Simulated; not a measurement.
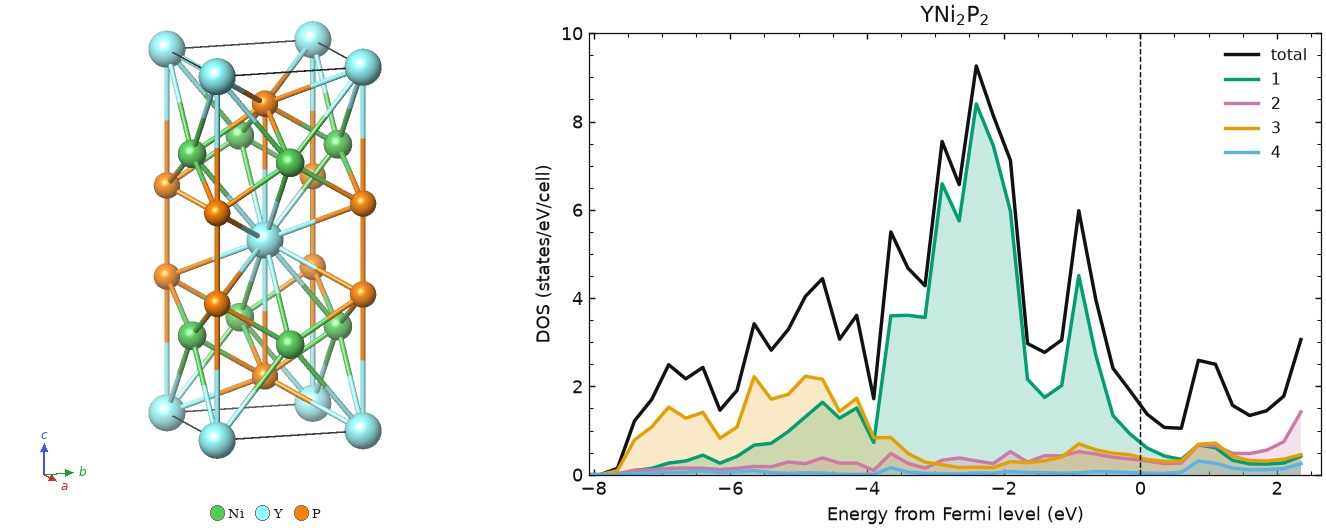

Density of states, beside the structure. Energies are counted from the Fermi level. The partial curves are projected on Löwdin-orthogonalised atomic shells.

Calculation on YNi2P2, space group I4/mmm (No. 139), 5 atoms in the cell, a structure borrowed from another compound.

DFT with PBE, PAW plane waves, no spin polarisation, 9×9×9 k mesh, 420 eV cutoff.

**Assign each number in the legend. The candidates: Ni 3d, P 3p, P 3s, Y 4d.**

1 is Ni 3d; 2 is Y 4d; 3 is P 3p; 4 is P 3s.

**What is the density of states at the Fermi level?**

It is a metal. The density of states at the Fermi level is about 1.6 per eV and cell (mean within 0.25 eV), or 0.33 per atom.

The run has no spin polarisation, so a magnetic state may lie lower. The structure was built from a prototype or by substitution, so it need not be a known phase.

Cost: the run behind this (5 atoms in its input) took 63 s (wall time) on one thread (processor not recorded). The program was a development build.
